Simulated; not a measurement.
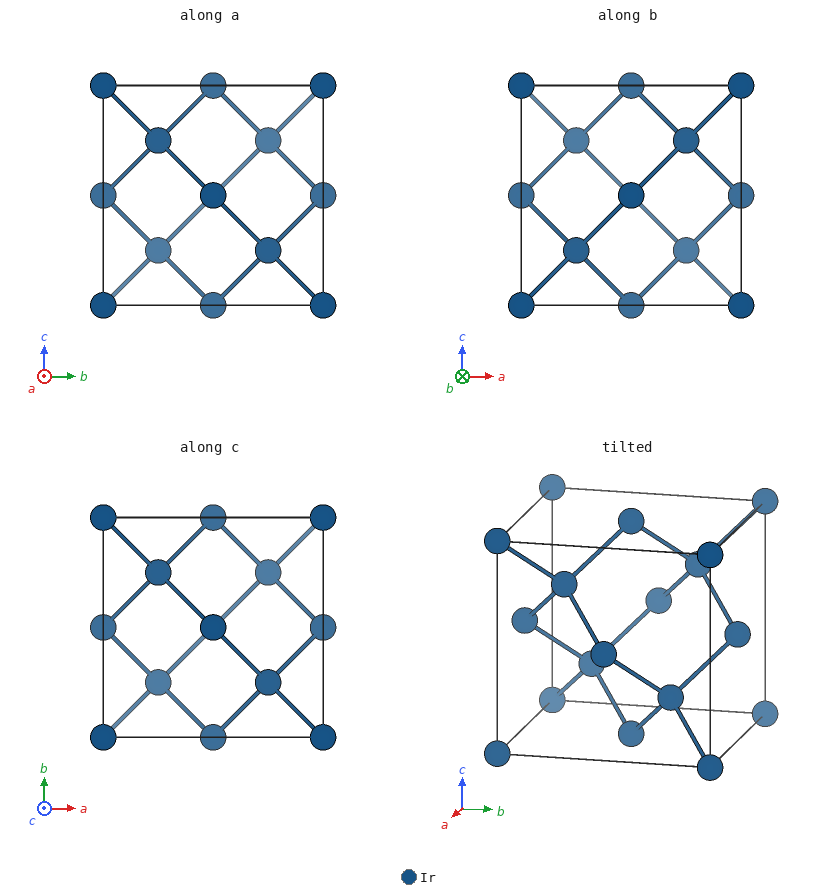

A ball-and-stick rendering, viewed along the a axis, along the b axis, along the c axis and slightly off an axis. The conventional unit cell is outlined; an atom on or near a face, edge or corner is repeated at each equivalent position.

Lattice parameters: a = 5.4339 Å, b = 5.4339 Å, c = 5.4339 Å, α = 90.000°, β = 90.000°, γ = 90.000°.

Q: Transcribe the picture into a CIF in P1 with every atom of the cell.

A:
```cif
data_structure
_symmetry_space_group_name_H-M 'P 1'
_symmetry_Int_Tables_number 1
_cell_length_a 5.4339
_cell_length_b 5.4339
_cell_length_c 5.4339
_cell_angle_alpha 90.000
_cell_angle_beta 90.000
_cell_angle_gamma 90.000
_cell_volume 160.45
loop_
_atom_site_label
_atom_site_type_symbol
_atom_site_fract_x
_atom_site_fract_y
_atom_site_fract_z
_atom_site_occupancy
Ir1 Ir 0.7500 0.7500 0.2500 1
Ir2 Ir 0.0000 0.5000 0.5000 1
Ir3 Ir 0.7500 0.2500 0.7500 1
Ir4 Ir 0.0000 0.0000 0.0000 1
Ir5 Ir 0.2500 0.7500 0.7500 1
Ir6 Ir 0.5000 0.5000 0.0000 1
Ir7 Ir 0.2500 0.2500 0.2500 1
Ir8 Ir 0.5000 0.0000 0.5000 1
```

The structure was taken from a structure type filled with this element by a generator (whether the element takes this form wasn't checked). Earlier steps of the study may have refined or changed the cell and positions. An electronic-structure calculation with the program was run on it.

At this level of theory the cell isn't at rest (compressed, at 9 GPa), so its distances can differ from those at equilibrium, the more so the softer the solid.

Cost: the PBEsol equation of state behind this (2 atoms in its input) needed 0.93 s of wall time on 2 threads (processor not recorded). The program was a development build.
